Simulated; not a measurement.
Se (Pm-3n, No. 223): coordinates from a relaxation with the program, DFT, RPBE, plane waves (420 eV) with PAW, scalar-relativistic; the starting structure was generated, so it need not be a known form of this composition.

```xyz
8
Lattice="5.5600 0.0000 0.0000 0.0000 5.5600 0.0000 0.0000 0.0000 5.5600" Properties=species:S:1:pos:R:3 pbc="T T T"
Se    0.0000    0.0000    0.0000
Se    2.7800    2.7800    2.7800
Se    1.3900    0.0000    2.7800
Se    4.1700    0.0000    2.7800
Se    2.7800    1.3900    0.0000
Se    2.7800    4.1700    0.0000
Se    0.0000    2.7800    1.3900
Se    0.0000    2.7800    4.1700
```

**What will a map of the projected electrostatic potential along [111] show? Computed as the sum of neutral-atom potentials (tabulated electron scattering factors, B = 0.5 Å²) projected along the beam and smoothed by 0.25 Å; brighter is more positive. The display is stretched by a gamma of 0.7; percentages refer to the linear signal.**

The columns repeat on a hexagonal net with a repeat of 4.54 Å (plane group p6mm). The brightest columns hold 2 Se per repeat; in falling brightness follow 1 Se (about 50 %). Brightness is counted from the darkest point of the image. The shortest distance between visible columns is 1.13 Å in projection (between Se columns). Along the beam the structure repeats every 9.63 Å (by the cell; the image doesn't show it).

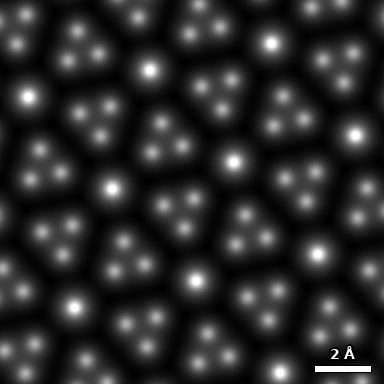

The simulated image.

**What mean inner potential do neutral atoms give for this crystal?**

About 16 V (the sum of the forward scattering factors over the cell volume; bonding usually lowers the true value).

Run time: the RPBE relaxation behind this (8 atoms in its input) needed 6.9 s on 4 threads of Arm Neoverse V2, with a peak memory of 0.63 GiB. Command: `dft run input.yaml --threads 4 --pin off --max-ram 8192MiB --backend cpu --events-out ev --progress --plain --runs-dir out`. The host was shared, and the program was a development build.
